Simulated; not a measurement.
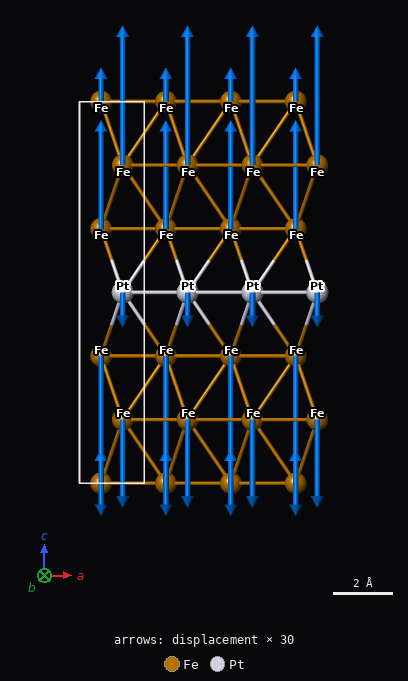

This is a relaxation of crystalline Fe$_{5}$Pt (a generated structure, set up in P-6m2) (coarse preliminary run). The starting structure is drawn; blue arrows show the displacements (the part carried along by the change of the cell is left out), magnified 30 times.

Style: ball-and-stick. Shown: the cell of the calculation, repeated 4 × 1 × 1 with one cell outlined, along the b axis.

All numbers below come from DFT PBE, scalar-relativistic, plane waves, PAW. (plane-wave cutoff 420 eV; k-point mesh 6 × 6 × 2; occupations gaussian; smearing width 0.1 eV; collinear spin; cell and atoms relaxed; force threshold 0.04 eV/Å; at most 70 steps)

Which element moves most?

Answer. Iron: up to 0.18 Å, against 0.04 Å for platinum.

What did the optimiser do to the structure, and how much energy did it gain?

Answer. After 4 accepted moves (5 points after the start) the energy has fallen by 0.311 eV per cell of the calculation. Largest force component: 1.2 eV/Å at the start, 0.0081 eV/Å at the end. The pressure goes from 6.12 to −0.03 GPa. The SCF was repeated once at an unchanged geometry on a basis and grid sized afresh for the cell, which shifted the energy by 0.3 meV per cell of the calculation at most. The atom that moves furthest relative to the cell is a Fe atom (0.18 Å along −c). By element the largest moves are Fe 0.18 Å, Pt 0.04 Å. The drawn cell changes at constant volume: a = b 2.545 → 2.590 Å (+1.8 %), c 12.970 → 12.527 Å (−3.4 %). Some distances before and after: Fe–Fe 2.614 → 2.457 Å, Fe–Fe 2.614 → 2.503 Å, Fe–Pt 2.614 → 2.702 Å, Fe–Fe 2.545 → 2.590 Å. The space group (tolerance 0.01 Å) goes from P-6m2 (No. 187) to P3m1 (No. 156).

Limits of the set-up: the k-point mesh may be coarse for a cell with partly filled bands.

The PBE cell relaxation behind this (6 atoms in its input) took 3.9 min (wall time) on 4 threads of Intel Xeon at 2.5 GHz (Skylake/Cascade Lake), with a peak memory of 0.54 GiB. Launch command: `dft run input.yaml --threads 4 --pin off --max-ram 8192MiB --backend cpu --events-out ev --progress --plain --runs-dir out`. The host was shared, so the time is rough. The program was a development build.
